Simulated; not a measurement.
Input of the run:

```
crystal:
  lattice:
    - [5.2755916286, 0.0, 0.0]
    - [0.0, 5.2755916286, 0.0]
    - [0.0, 0.0, 5.9957314343]
  atoms:
    - { symbol: Cd, position: [0.0, 0.0, 0.5] }
    - { symbol: P, position: [0.0, 0.5, 0.6668435321] }
    - { symbol: P, position: [0.5, 0.0, 0.6668435321] }
    - { symbol: P, position: [0.0, 0.5, 0.3331564679] }
    - { symbol: P, position: [0.5, 0.0, 0.3331564679] }
basis:
  ecutwfc: 420
kpoints:
  mp_grid: { grid: [8, 8, 8] }
  band_path:
    path:
      - [[0.0, 0.0, 0.0], [0.0, 0.5, 0.0], [0.5, 0.5, 0.0], [0.0, 0.0, 0.0], [0.0, 0.0, 0.5], [0.0, 0.5, 0.5], [0.5, 0.5, 0.5], [0.0, 0.0, 0.5]]
      - [[0.0, 0.5, 0.0], [0.0, 0.5, 0.5]]
      - [[0.5, 0.5, 0.0], [0.5, 0.5, 0.5]]
    npoints: 14
hamiltonian:
  xc: pbe
scf:
  occupations: { method: gaussian, width: 0.1 }
  n_extra_bands: 12
output:
  forces: true
  stress: true
  eigenvalues: true
  populations: true
  dos: { projected: true, de: 0.02, nscf_kmesh: { grid: [10, 10, 10] } }
  bader: true
  write_density: true
  write_potential: true
  elf: true
  volumetric_format: npy
```

Run as:
```bash
dft run input.yaml --threads 1 --pin off --max-ram 2560MiB --backend cpu --events-out ev --progress --plain --runs-dir out
```

Predict the main features of the band structure. The path is Γ–X–M–Γ–Z–R–A–Z|X–R|M–A.

A metal: 2 bands cross the Fermi level along this path. The last band that the electron count would fill rises to 0.30 eV above the Fermi level between Γ and X, leaving holes there, and the next band dips to 0.44 eV below it at A, holding electrons: an overlap of 0.74 eV. At A the nearest levels lie 0.44 eV below and 2.08 eV above the Fermi level.

The structure is an invented one, so it need not be a known or stable phase.

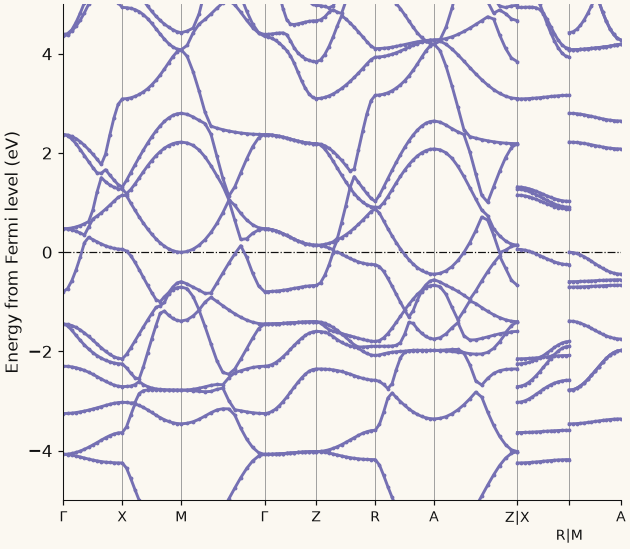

Band structure. Energies are counted from the Fermi level.

Timing: the PBE single point behind this (5 atoms in its input) needed 1.7 min on one thread of Arm Neoverse V1, with a peak memory of 0.68 GiB. The host was shared, and the program was a development build.
